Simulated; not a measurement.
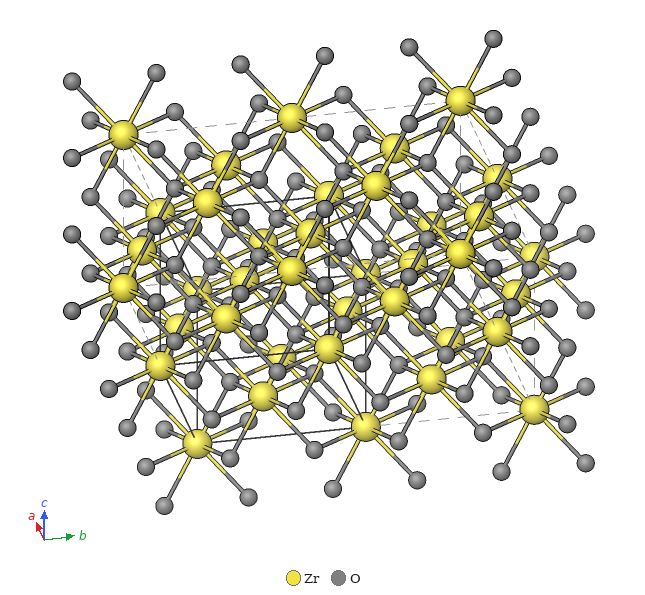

Structure drawing (ball-and-stick), viewed from a general direction. The drawing covers 2×2×1 cells, and the solid lines enclose one conventional unit cell. A few atoms beyond the faces are included.

ZrO$_{2}$, space group Fm-3m (No. 225), a = 5.05 Å, b = 5.05 Å, c = 5.05 Å, α = 90.00°, β = 90.00°, γ = 90.00°.

Method used: unnamed code, DFT PBEsol, scalar-relativistic, plane waves, PAW. It ran with 420 eV cutoff, k-points about 0.22 Å⁻¹ apart, Gaussian smearing of 0.05 eV, no spin polarisation.

Does it come out as a metal, or with a gap?

An insulator at this level, with a gap of 3.35 eV on the k-mesh (the true edges may lie between mesh points, so the gap can be somewhat smaller).

How far is the cell from zero pressure?

The computed pressure is 2.3 GPa (compressed: it would expand).

Source of the structure: a structure type known for this compound. The cell was then strained or its atoms displaced on purpose. An electronic-structure calculation with the program was run on it.

Timing: the PBEsol single point behind this (3 atoms in its input) took 0.8 s of wall time on 4 threads (processor not recorded). The program was a development build.
